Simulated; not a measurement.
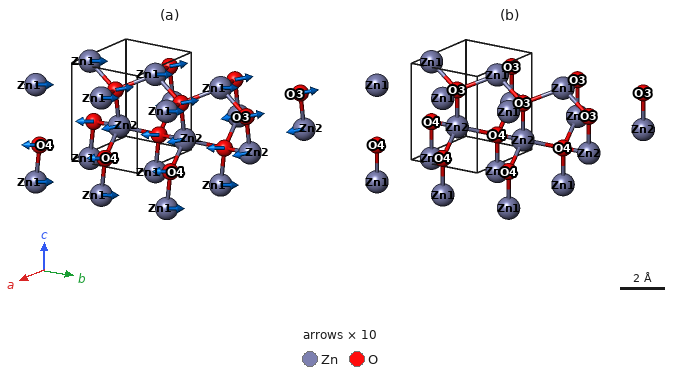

The structure of a crystal of ZnO (built on the CdTe-36 type type) before (left) and after (right) a relaxation, at one scale. The blue arrows give the displacements (the part carried along by the change of the cell is left out), 10 times their true length.

Style: ball-and-stick. Shown: the cell of the calculation, repeated 2 × 3 × 1 with one cell outlined, from a free direction.

The calculation used an electronic-structure code, DFT, PBEsol, plane waves, PAW.

Input
```yaml
crystal:
  lattice:
    - [1.62412794, -2.77700068, 0.0]
    - [1.62412794, 2.77700068, 0.0]
    - [0.0, 0.0, 5.25443426]
  atoms:
    - { symbol: Zn, position: [0.848473, 0.151527, 0.999827] }
    - { symbol: Zn, position: [0.151527, 0.848473, 0.499827] }
    - { symbol: O, position: [0.18219, 0.81781, 0.875173] }
    - { symbol: O, position: [0.81781, 0.18219, 0.375173] }
kpoints:
  mp_grid: { grid: [9, 9, 4] }
hamiltonian:
  xc: pbesol
scf:
  occupations: { method: fermi_dirac, width: 0.03 }
relax:
  f_tol: 0.01
  cell: {}
  max_steps: 120
```

Command:
```bash
dft run input.yaml --threads 2 --pin off --max-ram 2211MiB --backend cpu --events-out ev --progress --plain --runs-dir out
```

Summarise the run.

Answer. The energy falls by 5.1 meV per atom in 4 accepted moves (6 points after the start). The largest force component goes from 0.13 to 0.00012 eV/Å. Pressure: −1.16 GPa at the start and 0.00 GPa at the end. At 2 points the geometry stayed and the basis and grid were re-selected for the new cell (energy shift of 0.3 meV per atom at most each time). The largest moves relative to the cell, 0.087 Å, are those of O3 and O4. O3 goes roughly along [−1 1 0]. Largest moves by element: O 0.087 Å, Zn 0.085 Å. The drawn cell changes as follows: a = b 3.217 → 3.230 Å (+0.4 %), c 5.254 → 5.214 Å (−0.8 %), γ 119.4° → 120.0°; the volume changes by −0.6 %. Some distances before and after: Zn1–O3 1.980 → 1.969 Å. Bond angles that change, for instance: O3–Zn2–O4 114.4° → 108.7°, Zn1–O4–Zn2 104.5° → 108.7°, Zn1–O4–Zn2 111.7° → 108.7°. The space group (tolerance 0.01 Å) goes from Cmc2_1 (No. 36) to P6_3mc (No. 186). The run took 15 s on 2 threads of Intel(R) Xeon(R) 6975P-C (Granite Rapids), with other jobs on the host, peak memory 0.44 GiB.
